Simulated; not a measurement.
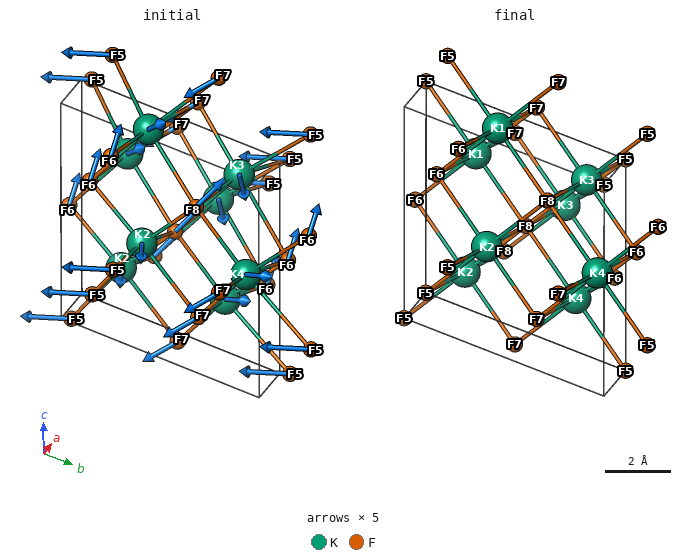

The structure of crystalline KF (a generated structure, set up in P1) (coarse preliminary run) before (left) and after (right) a relaxation, at one scale. The blue arrows give the displacements (the part carried along by the change of the cell is left out), 5 times their true length.

The picture is a ball-and-stick view of the cell of the calculation, reduced to other axes, repeated 2 × 1 × 1 with one cell outlined, seen from a free direction. Lengths and directions refer to the drawn axes.

Theory: DFT PBE, scalar-relativistic, plane waves, PAW. Set-up: plane-wave cutoff 420 eV; k-point mesh 4 × 2 × 2; occupations gaussian; smearing width 0.1 eV; no spin polarisation; cell and atoms relaxed; force threshold 0.025 eV/Å; at most 60 steps.

**What changed between the two?**

The atom that moves furthest relative to the cell is F5 (0.35 Å roughly along [−1 −1 0]). By element the largest moves are F 0.35 Å, K 0.26 Å. Cell: a 3.751 → 3.821 Å (+1.9 %), b 6.599 → 6.631 Å (+0.5 %), c 6.772 → 6.660 Å (−1.7 %), α 110.2° → 109.5°, β 90.5° → 90.1°, γ 90.4° → 90.0°. Volume +1.1 %. Near-neighbour distances that change, for instance: K4–F7 2.260 → 2.702 Å, K4–F5 3.101 → 2.714 Å, K2–F8 2.322 → 2.703 Å, K1–F7 3.048 → 2.706 Å. Bond angles that change, for instance: K1–F5–K4 160.2° → 179.9°, K1–F5–K2 108.5° → 90.2°, K1–F7–K4 162.9° → 179.9°. Within 0.06 Å the space group is P1 at the start and Fm-3m at the end; at a tighter tolerance it can be lower. Over 3 accepted moves (4 points after the start) the energy falls by 0.754 eV per cell of the calculation. Largest force component: 1.5 eV/Å at the start, 0.0033 eV/Å at the end. Pressure: 2.45 GPa at the start and 0.04 GPa at the end. At 1 point the geometry stayed and the basis and grid were re-selected for the new cell (energy shift of 5.8 meV per cell of the calculation at most each time).

Cost: the PBE cell relaxation behind this (8 atoms in its input) took 23 s of wall time on one thread of AMD EPYC 7B13 (Zen 3), with a peak memory of 0.42 GiB. Command: `dft run input.yaml --threads 1 --pin off --max-ram 2560MiB --backend cpu --events-out ev --progress --plain --runs-dir out`. The host was shared with other jobs. The program was a development build.
